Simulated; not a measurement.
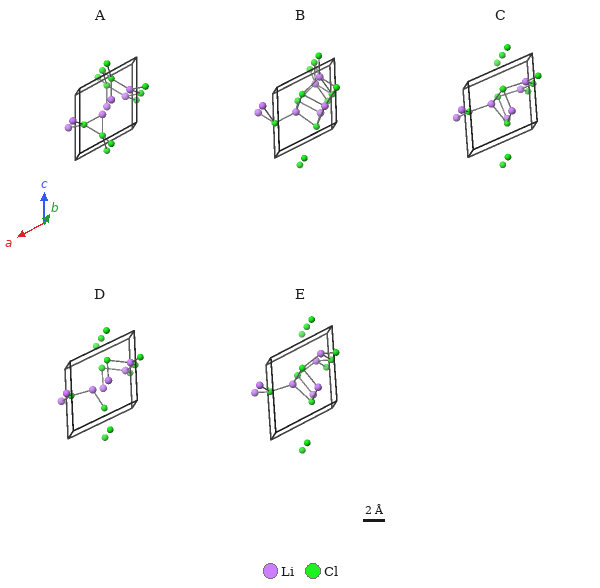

5 geometries from one relaxation of solid LiCl (a generated structure, set up in Pm) (coarse preliminary run), in shuffled order. Style: ball-and-stick. Shown: the cell of the calculation, from a free direction.

All numbers below come from DFT PBE, scalar-relativistic, plane waves, PAW. Settings: plane-wave cutoff 420 eV; k-point mesh 3 × 6 × 3; occupations gaussian; smearing width 0.1 eV; no spin polarisation; cell and atoms relaxed; force threshold 0.04 eV/Å; at most 70 steps.

Question: Put them in the order of the run, from the start to the converged end.

Answer: A, D, C, E, B. They are steps 0, 5, 10, 16, 23, at +2221 meV per atom, +543 meV per atom, +73.2 meV per atom, +53.1 meV per atom relative to the last. A Cl atom moves most relative to the cell: 1.68 Å along [2 0 −3]. By element the largest moves are Cl 1.68 Å, Li 1.58 Å. The volume changes by −0.7 %, with a 6.367 → 6.270 Å (−1.5 %), b 3.632 → 3.592 Å (−1.1 %), c 6.367 → 6.257 Å (−1.7 %), β 120.0° → 116.1°. Among the contacts that change: Cl–Cl 2.069 → 4.034 Å, Cl–Cl 2.226 → 4.124 Å, Cl–Li 3.721 → 2.326 Å, Cl–Li 3.721 → 2.514 Å. New near contacts form: Cl–Li (3.72 → 2.33 Å), Cl–Li (3.72 → 2.51 Å), Cl–Li (3.72 → 2.52 Å), Cl–Li (3.72 → 2.54 Å). Near contacts open: Cl–Cl (2.07 → 4.03 Å), Cl–Cl (2.23 → 4.12 Å). Bond angles that change, for instance: Cl–Li–Cl 60.0° → 116.1°, Cl–Li–Cl 120.1° → 91.1°, Li–Cl–Li 109.3° → 85.9°. The space group stays Pm (No. 6). The energy falls by 2221 meV per atom in 22 accepted moves (23 points after the start). The largest force component goes from 6.5 to 0.026 eV/Å. Pressure: 22.75 GPa at the start and 0.08 GPa at the end. The SCF was repeated once at an unchanged geometry on a basis and grid sized afresh for the cell, which shifted the energy by less than 0.05 meV per atom at most.

Cost: the PBE cell relaxation behind this (6 atoms in its input) took 2.6 min of wall time on one thread of Arm Neoverse V1, with a peak memory of 0.34 GiB. The command was `dft run input.yaml --threads 1 --pin off --max-ram 2560MiB --backend cpu --events-out ev --progress --plain --runs-dir out`. The host was shared, and the program was a development build.
